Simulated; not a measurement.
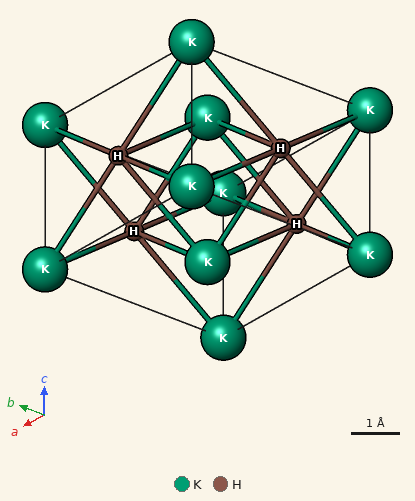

Normal modes of a crystal of KH (a generated structure), at the zone centre. A ball-and-stick model of the conventional cell (2 times the calculation's cell), seen from a free direction. Lengths and directions refer to the drawn axes.

These are results of an electronic-structure code, DFT PBE, scalar-relativistic, plane waves, PAW, not measurements. Settings: plane-wave cutoff 420 eV; k-point mesh 8 × 8 × 8; occupations fixed; no spin polarisation.

Frequencies are those without the non-analytic (LO–TO) term.

Give the spectrum at this point.

The calculation's cell holds 2 atoms, so there are 3 optical modes, in 3 levels. The optical modes span B₂u + B₁u + B₃u. No level is unstable.

```csv
level,symmetry,frequency (cm⁻¹),activity
1,B₂u,365,infrared-active
2,B₁u,366,infrared-active
3,B₃u,367,infrared-active
```

The modes drawn as arrows:

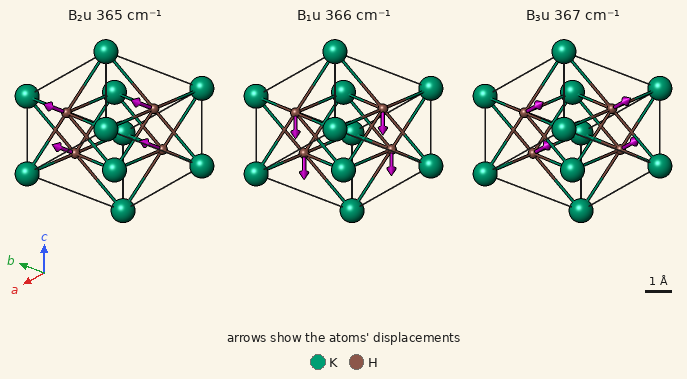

The PBE phonon run behind this took 4.7 min on one thread of Intel Xeon 6975P-C (Granite Rapids), with a peak memory of 0.84 GiB. The host was shared, and the program was a development build.
